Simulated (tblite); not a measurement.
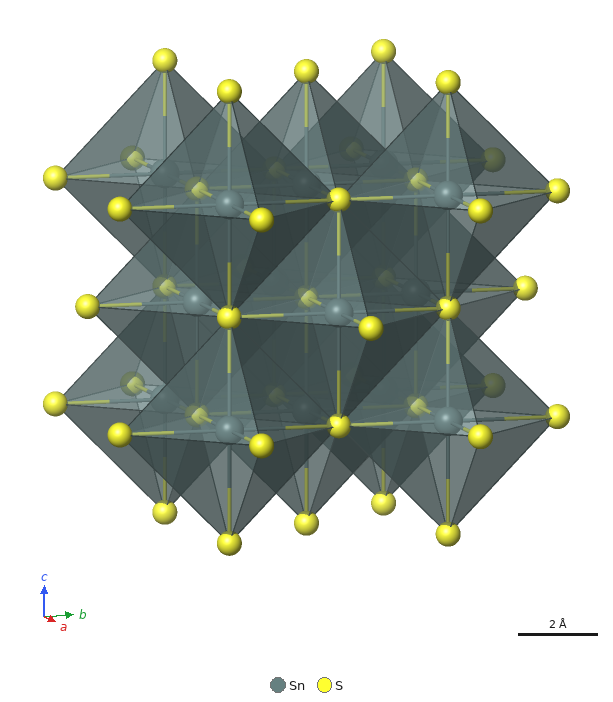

*The input geometry (polyhedral view of the cell 4 times as large as that of the calculation, set on its symmetry axes, seen slightly off an axis; polyhedra are completed across the faces of the cell).*

# Run report: SnS, single-point calculation

- system: SnS (2 atoms in the cell)
- method: with the settings of its input (tblite 0.8.0)

The structure was built on a prototype by a generator. Some settings of this run were made unusual or wrong on purpose. The geometry comes from this level: r2SCAN.

### The program's output
```
------------------------------------------------------------
  cycle        total energy    energy error   density error
------------------------------------------------------------
      1     -163.2062069969  -1.6337791E+02   3.6119568E-01
      2      241.1322782907   4.0433849E+02   1.5741139E+00
      3     -164.2780323508  -4.0541031E+02   2.6118694E-01
      4     -174.2055080924  -9.9274757E+00   6.9593858E-02
      5     -174.6760064841  -4.7049839E-01   4.6513821E-02
      6     -174.8502292139  -1.7422273E-01   3.4280759E-02
      7     -175.0262853716  -1.7605616E-01   3.3586988E-03
      8     -175.0257355452   5.4982640E-04   3.2464161E-03
      9     -175.0271197601  -1.3842148E-03   1.7725494E-03
     10     -175.0272690882  -1.4932811E-04   1.4359086E-03
     11     -175.0274492441  -1.8015591E-04   2.0802831E-04
     12     -175.0274504585  -1.2144311E-06   2.0188781E-04
     13     -175.0274501581   3.0037694E-07   2.4127692E-04
     14     -175.0274500117   1.4647560E-07   2.7845794E-04
     15     -175.0274502579  -2.4628557E-07   2.4020053E-04
     16     -175.0274513208  -1.0628836E-06   4.1407612E-05
     17     -175.0274514367  -1.1590095E-07   3.0393766E-05
     18     -175.0274514602  -2.3476417E-08   1.0990126E-05
------------------------------------------------------------

 total:                                   5.907 sec
energy_per_cell -148.83561082952548
homo -8.865896171124707
lumo -6.83830056056164
stress [[3.851997822960517, -1.2545184655459604e-11, 8.324582589171816e-12], [-1.2545179627042695e-11, 3.8519978223607723, -2.3062603642705835e-12], [8.324565510617135e-12, -2.3062425212431027e-12, 3.8519978216037414]]
charges [0.5608445065087677, -0.5608336358933393]
electrons 10.0
```

The run was set up as follows.

### The input
```python
import json
from ase import Atoms
from ase.build import make_supercell
from ase.units import Bohr, GPa, Hartree
from tblite.interface import Calculator

atoms = Atoms(['Sn', 'S'],
              cell=[[0.0, 2.90356519, 2.90356519], [2.90356519, 0.0, 2.90356519], [2.90356519, 2.90356519, 0.0]],
              scaled_positions=[[0.0, 0.0, 0.0], [0.5, 0.5, 0.5]],
              pbc=True)
cluster = make_supercell(atoms, [[-2, 2, 2], [2, -2, 2], [2, 2, -2]])
calc = Calculator('GFN2-xTB', cluster.numbers, cluster.positions / Bohr, lattice=cluster.cell[:] / Bohr, periodic=cluster.pbc)
calc.set('temperature', 0.02 / Hartree)
calc.set('max-iter', 150)
calc.set('mixer-damping', 1.0)
res = calc.singlepoint()
levels = res.get('orbital-energies') * Hartree
nv = round(res.get('orbital-occupations').sum() / 2)
cells = len(cluster) // len(atoms)
out = {'energy_per_cell': res.get('energy') * Hartree / cells, 'homo': levels[nv - 1], 'lumo': levels[nv],
       'stress': (-res.get('virial') * Hartree / cluster.get_volume() / GPa).tolist(), 'charges': res.get('charges')[:len(atoms)].tolist(), 'electrons': 2 * nv / cells}
json.dump(out, open('results.json', 'w'))
for key, value in out.items():
    print(key, value)
```

Command:
```bash
python run.py
```

### Outcome

| quantity | value |
| --- | --- |
| outcome | converged |
| space group (tolerance 0.01 Å) | Fm-3m (225) |
| electrons treated | 10 |
| total energy | −148.8356 eV |
| band gap | 2.03 eV |
| pressure | 3.85 GPa |
| hardware | 1 thread of Arm Neoverse V1, 24 GiB of memory available, shared host |
| wall time | 6.5 s |
| peak memory | 0.14 GiB |

### Diagnosis

Some settings of this run were drawn to be unusual or wrong. It converged; results that depend on the unusual settings are not reference values.
